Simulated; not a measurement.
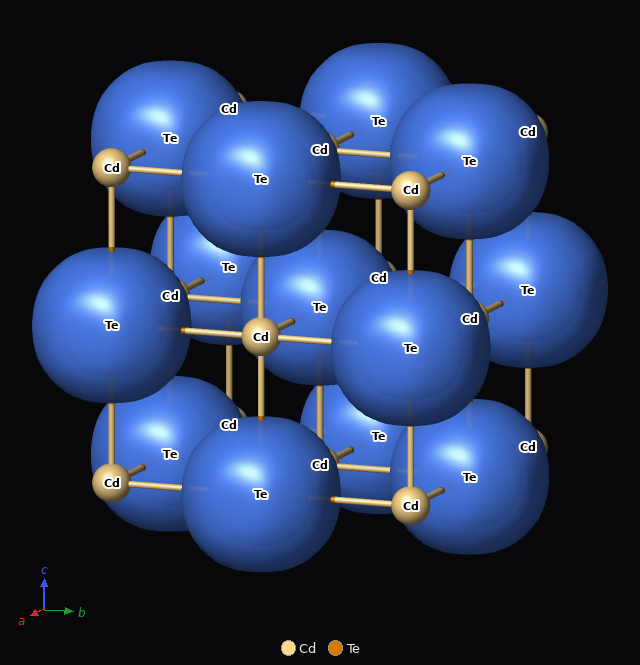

*CdTe. Isosurface of the ELF at 0.55 (blue), seen slightly off an axis. Only the valence region is drawn (cores and ρ < 0.01 e/Å³ removed). Sticks mark near contacts.*

Space group Fm-3m; a cell that goes back to a database of computed crystals (as listed there, or changed since), not necessarily the ambient phase; started from the LiH-225 prototype, which need not be the ambient phase.

Level of theory: DFT, r2SCAN+rVV10, plane waves, PAW.

Core electrons are frozen (PAW), and the valence fields are smoothed inside the atomic spheres.

```yaml
crystal:
  lattice:
    - [6.05033, 0.00000, 0.00000]
    - [0.00000, 6.05033, 0.00000]
    - [0.00000, 0.00000, 6.05033]
  atoms:
    - { symbol: Cd, position: [0.00000, 0.00000, 0.00000] }
    - { symbol: Cd, position: [0.50000, 0.50000, 0.00000] }
    - { symbol: Cd, position: [0.50000, 0.00000, 0.50000] }
    - { symbol: Cd, position: [0.00000, 0.50000, 0.50000] }
    - { symbol: Te, position: [0.50000, 0.00000, 0.00000] }
    - { symbol: Te, position: [0.00000, 0.50000, 0.00000] }
    - { symbol: Te, position: [0.00000, 0.00000, 0.50000] }
    - { symbol: Te, position: [0.50000, 0.50000, 0.50000] }
```

### Identify the bonds, lone pairs and shells in this picture.

The ELF exceeds this value in four regions wrapped around Te (the valence shell of each), counted in one cell of 8 atoms. Regions shared between cells count once. Profiles from the grid: Cd–Te (3.03 Å): the ELF peaks at about 0.70 in the valence shell of Te, 1.2 Å from its nucleus, and drops to about 0.15 between the two atoms.

Cost: the r2SCAN+rVV10 single point behind this (2 atoms in its input) needed 5.2 s (wall time) on 2 threads of AMD EPYC 7R13 (Zen 3), with a peak memory of 0.72 GiB. Command: `dft run input.yaml --threads 2 --pin off --max-ram 29491MiB --backend cpu --events-out ev --progress --plain --runs-dir out`. The host was shared, and the program was a development build.
